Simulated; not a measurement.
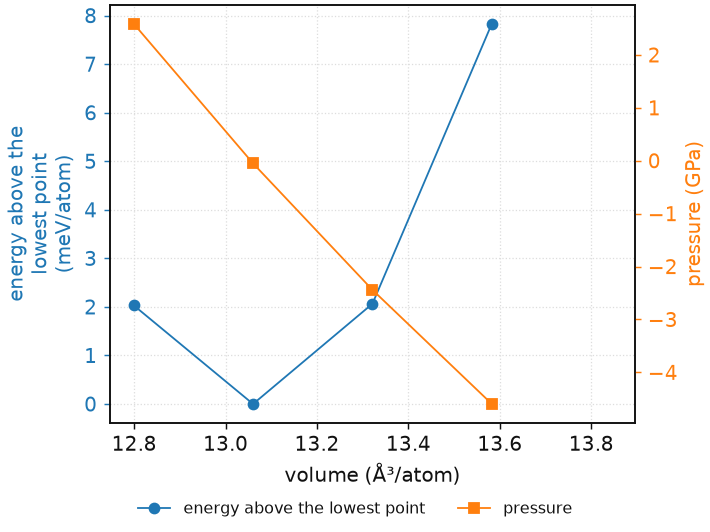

Plotted: energy above the lowest point and pressure against volume for As₂O₃, space group Pn-3m (No. 224) (one of a set of cubic test structures, which need not be the stable phase).

How it was computed, with a development build: equation of state of a cubic crystal from periodic Kohn-Sham density functional theory without spin, third-order Birch-Murnaghan fit to the free energies; pressure corrected for the finite basis. Level: PBE.

- structure type: cubic X2O3
- atoms in cell: 10
- space group number: 224
- lattice centring: simple cubic
- k mesh: 11×11×11
- occupation method: Fermi–Dirac
- occupation width: 0.06123 eV
- wave cutoff: 700 eV
- datasets: soft-1 PAW
- density tolerance: 1e−09 eV
- bands: 58
- density cutoff ratio: 4
- search for lower states: default

The point at volume 13.84 Å³/atom is left out of the plot. What does the calculation give there?

```csv
volume (Å³/atom),energy above the lowest point (meV/atom),pressure (GPa)
13.84,16.9,-6.545
```

Caveats: cubic model structure, not the ambient form; modest k-mesh, values are not fully converged in k.
